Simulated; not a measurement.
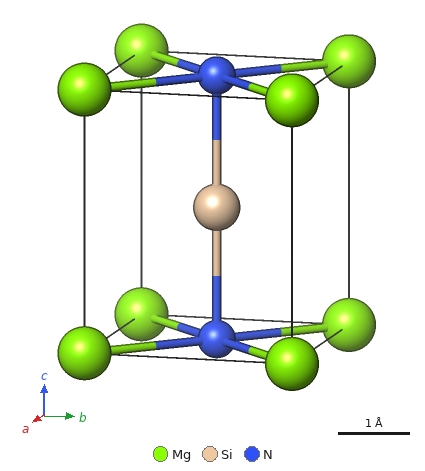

Ball-and-stick drawing of the structure, looking slightly off an axis. Lines trace the edges of the conventional unit cell. Cell: a = 3.07 Å, b = 3.07 Å, c = 3.82 Å, α = 90.00°, β = 90.00°, γ = 90.00°.

The starting point was a structure type filled with these elements by a generator (whether the compound takes this form wasn't checked). Earlier steps of the study may have refined or changed the cell and positions. The program was used for an electronic-structure calculation on it.

**Characterise what is shown.**

The formula is MgSiN. It is primitive tetragonal, space group P4/mmm (No. 123). Atoms per cell: 3 (1 Mg, 1 Si, 1 N). Each Mg has four N in a square planar arrangement at about 2.2 Å. The coordination shell of Si holds two N in a linear arrangement at about 1.9 Å. N bonds to four Mg and two Si in a distorted octahedral arrangement (about 2.2 Å to Mg, 1.9 Å to Si). The bonds build a three-dimensional framework.

Electronic-structure method: DFT PBE, scalar-relativistic, plane waves, PAW. Parameters: a basis cut at 420 eV, k-points on a 16×16×12 grid, Gaussian smearing of 0.1 eV, no spin polarisation.

**Classify it as metallic or gapped, with the value.**

No gap: in this calculation bands cross the Fermi level.

**What net charge does each kind of atom have (Bader)?**

Mg +1.69 e; Si +0.61 e; N -2.30 e.

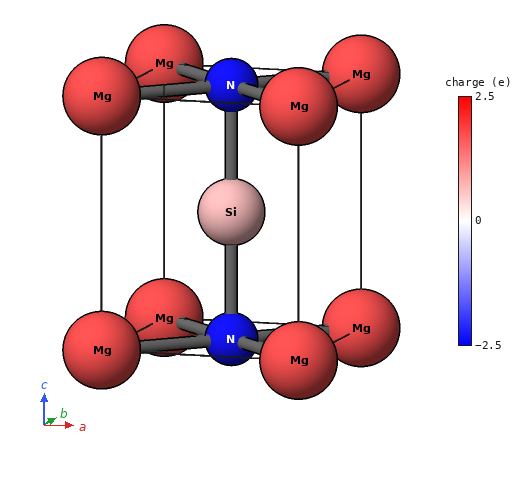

The atoms coloured by those charges. The run's cell of 3 atoms is drawn.

**Is this an equilibrium geometry for the method given?**

Yes. All forces vanish to within 0.01 eV/Å. The pressure is 0.0 GPa, close to zero.

Cost: a run of the PBE single point behind this (3 atoms in its input) took 37 s of wall time on one thread of Intel Xeon 6975P-C (Granite Rapids), with a peak memory of 0.67 GiB. The command was `dft run input.yaml --threads 1 --pin off --max-ram 2560MiB --backend cpu --events-out ev --progress --plain --runs-dir out`. The host was shared with other jobs. The program was a development build.
